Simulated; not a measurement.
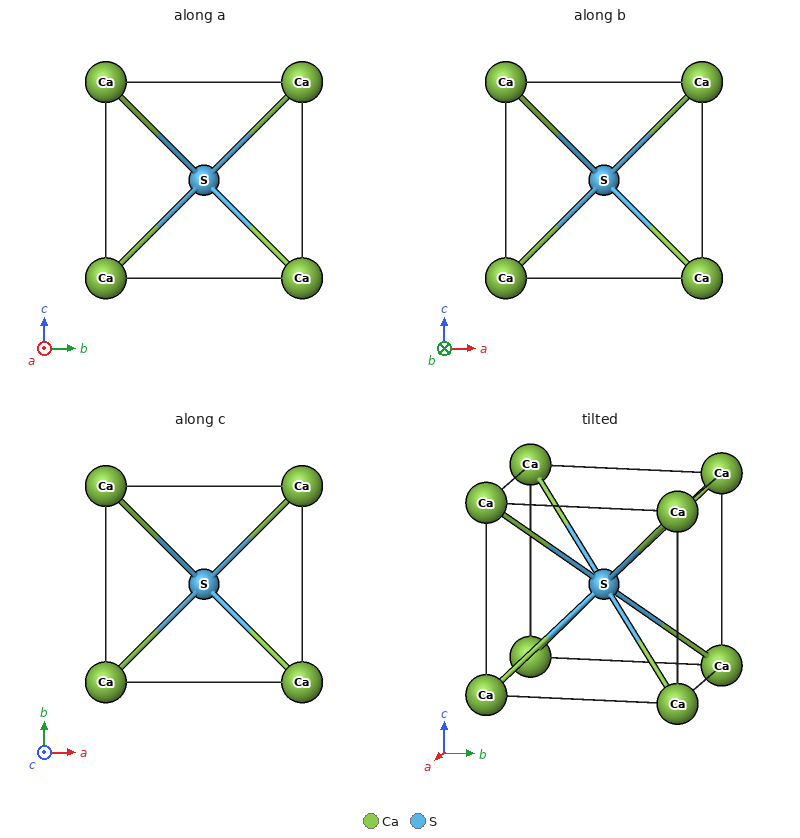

Drawn in the ball-and-stick manner and seen along the a axis, along the b axis, along the c axis and slightly off an axis. Thin lines show the conventional unit cell, with boundary atoms drawn in all their periodic places.

Lattice parameters: a = 3.488 Å, b = 3.488 Å, c = 3.488 Å, α = 90.00°, β = 90.00°, γ = 90.00°.

Q: Turn the picture into a table of Wyckoff sites.

A: Space group Pm-3m (No. 221).
```csv
atom,site,x,y,z
Ca,1a,0.0000,0.0000,0.0000
S,1b,0.5000,0.5000,0.5000
```

Source of the structure: a structure type filled with these elements by a generator (whether the compound takes this form wasn't checked). Earlier steps of the study may have refined or changed the cell and positions. An electronic-structure calculation with the program was run on it.

The run behind this (2 atoms in its input) needed 16 s of wall time on one thread (processor not recorded). The program was a development build.
